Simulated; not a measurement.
This input was run:

```
crystal:
  lattice:
    - [3.625928, -0.015549, -0.072144]
    - [-0.015549, 3.666724, 0.013633]
    - [-0.141222, 0.026686, 7.044721]
  atoms:
    - { symbol: Ca, position: [0.01399, 0.010663, 0.242407] }
    - { symbol: Ca, position: [0.014665, 0.01331, 0.744262] }
    - { symbol: Ni, position: [0.480298, 0.518008, 0.009525], spin: 0.87 }
    - { symbol: Ni, position: [0.516759, 0.495563, 0.493884], spin: -0.88 }
    - { symbol: "N", position: [0.999547, 0.500561, 0.994489] }
    - { symbol: "N", position: [0.494148, 0.980549, 0.505094] }
kpoints:
  mp_grid: { grid: [5, 5, 3], shift: [0, 0, 0] }
magnetization:
  spin_polarized: true
scf:
  occupations: { method: gaussian, width: 0.0988 }
hamiltonian:
  pseudopotentials: { kind: paw }
  xc: hse06
basis:
  ecutwfc: 420
  fft_grid_basis: typed
output:
  forces: true
  stress: true
  eigenvalues: true
  bader: true
  populations: true
  elf: true
  write_potential: true
  volumetric_format: npy
  dos:
    e_range: [-12, 8]
    de: 0.05
    projected: { site_lists: { Ca: [Ca], "N": ["N"], Ni: [Ni] } }
```

What Bader charges does it give?

The Bader charges are Ca +1.47 e, Ni +0.13 e and N −1.60 e. Summed over the cell, Ca gives up most (2.9 e) and N takes most (3.2 e). The largest moments sit on Ni, up to 0.8 μB, 1 up and 1 down; the cell's net moment is 0.1 μB.

The atoms aren't at rest in this cell (largest force 1.9 eV/Å), so the relaxed material can differ.

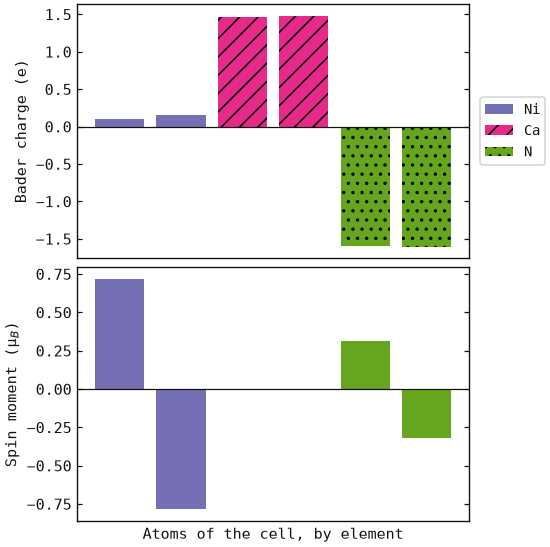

Bader charges of the atoms (positive: electrons lost), with their spin moments below.

Simulated data, not a measurement (program: the program).

Time and hardware: the run behind this (6 atoms in its input) took 9 min (wall time) on 4 threads (processor not recorded). The program was a development build.
